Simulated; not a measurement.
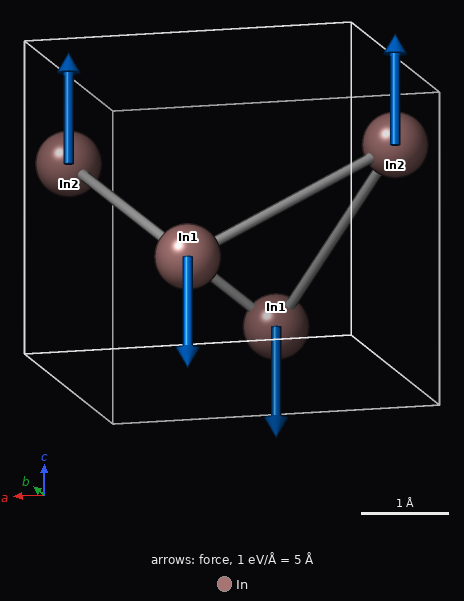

Starting geometry of crystalline In (a generated structure, set up in P4/nmm) with the computed forces as blue arrows. Style: ball-and-stick. Shown: the cell of the calculation, from a free direction.

The calculation used an electronic-structure code, DFT PBE, scalar-relativistic, plane waves, PAW.

Input file:
```yaml
crystal:
  lattice:
    - [3.8994971965, 0.0, 0.0]
    - [0.0, 3.8994971965, 0.0]
    - [0.0, 0.0, 3.6929395992]
  atoms:
    - { symbol: In, position: [0.5, 0.0, 0.2805273814] }
    - { symbol: In, position: [0.0, 0.5, 0.7194726186] }
basis:
  ecutwfc: 420
kpoints:
  mp_grid: { grid: [14, 14, 16] }
hamiltonian:
  xc: pbe
scf:
  occupations: { method: gaussian, width: 0.1 }
output:
  forces: true
  stress: true
  eigenvalues: true
  write_density: true
  write_potential: true
  elf: true
  volumetric_format: npy
relax:
  adjacent_minimum: "off"
  f_tol: 0.01
  max_steps: 80
  cell: { stress_tol: 0.05 }
```

Command:
```bash
dft run input.yaml --threads 1 --pin off --max-ram 2560MiB --backend cpu --events-out ev --progress --plain --runs-dir out
```

What follows when this structure is relaxed?

It isn't relaxed: the largest force vector, on In atoms, is 0.26 eV/Å. The atoms end up moving mostly along the starting forces (cosine between the two patterns 1.00). The largest moves relative to the cell, 0.11 Å, are those of In1 and In2. In1 goes along −c. The drawn cell changes as follows: a = b 3.899 → 3.873 Å (−0.7 %), c 3.693 → 3.700 Å (+0.2 %); the volume changes by −1.2 %. Among the contacts that change: In1–In2 3.449 → 3.304 Å, In1–In2 (another image) 3.199 → 3.305 Å. The space group (tolerance 0.01 Å) goes from P4/nmm (No. 129) to I4/mmm (No. 139). After 3 accepted moves (4 points after the start) the energy has fallen by 32.7 meV per cell of the calculation. Largest force component: 0.26 eV/Å at the start, 0.0009 eV/Å at the end. The pressure goes from −0.10 to 0.01 GPa. At 1 point the geometry stayed and the basis and grid were re-selected for the new cell (energy shift of 0.2 meV per cell of the calculation at most each time). The run took 110 s on 1 thread of Arm Neoverse V1, on a shared host, peak memory 0.54 GiB.
